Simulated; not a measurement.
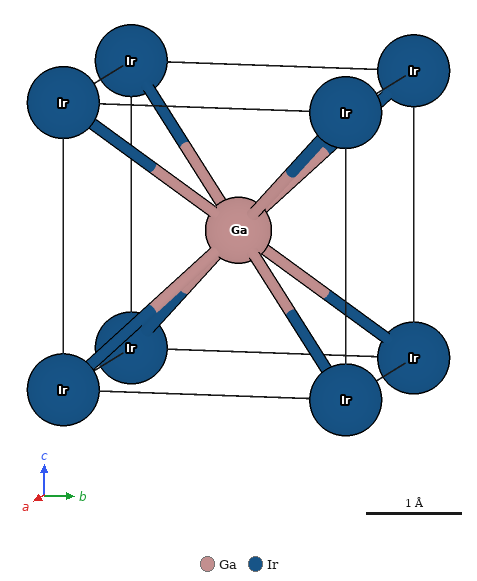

Phonons of crystalline GaIr (a generated structure), space group Pm-3m (No. 221), at the zone centre. The picture is a ball-and-stick view of the cell of the calculation, seen slightly off an axis.

The calculation used DFT PBE, scalar-relativistic, plane waves, PAW. (plane-wave cutoff 420 eV; k-point mesh 20 × 20 × 20; occupations fermi dirac; smearing width 0.15 eV; no spin polarisation)

The frequencies depend somewhat on the k-mesh and the smearing.

Question: Which optical modes does it have, at what frequencies, and is it stable there?

Answer: The calculation's cell holds 2 atoms, so there are 3 optical modes, in 1 level. The optical modes span T₁u. No level is unstable.

```tsv
level	symmetry	frequency (cm⁻¹)	activity
1	T₁u	167	infrared-active
```

The crystal is a metal, so free carriers screen the infrared response.

The displacement patterns (one member of each degenerate set):

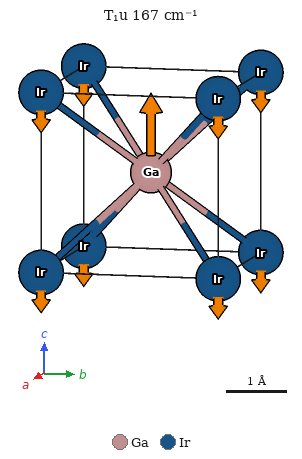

Run time: the PBE phonon run behind this took 3 min on one thread of Intel Xeon at 2.5 GHz (Skylake/Cascade Lake), with a peak memory of 1.4 GiB. The host was shared, so the time is rough. The program was a development build.
